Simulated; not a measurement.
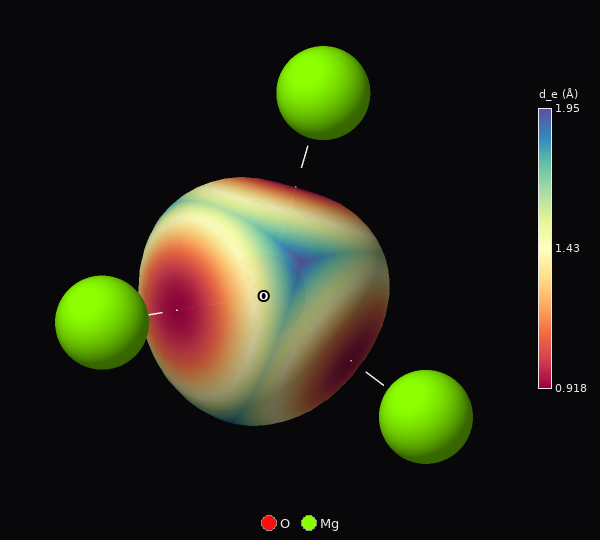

Hirshfeld surface computed for one O atom in MgO (F-43m, No. 216), coloured by d_e. Dashed lines lead to the closest neighbours outside.

The surface is where the fragment's share of the procrystal density (the sum of the densities of spherically averaged neutral Hartree-Fock atoms) equals one half. d_i and d_e are the distances from the surface to the nearest nucleus inside and outside.

The cell is taken from the input geometry of an electronic-structure calculation (not necessarily at equilibrium); the starting structure was generated, so it need not be a known form of this composition.

```xyz
8
Lattice="4.5640 0.0000 0.0000 0.0000 4.5640 0.0000 0.0000 0.0000 4.5640" Properties=species:S:1:pos:R:3 pbc="T T T"
Mg    0.0000    0.0000    0.0000
O     1.1410    1.1410    3.4230
Mg    0.0000    2.2820    2.2820
O     1.1410    3.4230    1.1410
Mg    2.2820    0.0000    2.2820
O     3.4230    1.1410    1.1410
Mg    2.2820    2.2820    0.0000
O     3.4230    3.4230    3.4230
```

What is the shortest distance from the fragment to an atom outside it?

Answer. O–Mg, 1.98 Å.

How is the surface shared among contacts (nearest atom inside ··· nearest atom outside)?

Answer. O···Mg 100 %. The surface faces 4 neighbours with more than 2 % of its area each: 4 Mg.

Give the size and shape of the surface.

Answer. It encloses about 6.6 Å³, has an area of about 17 Å² and a globularity of 0.99 (1 for a sphere).

Cost: the PBE single point behind this (2 atoms in its input) took 1.1 s of wall time on 2 threads (processor not recorded). The program was a development build.
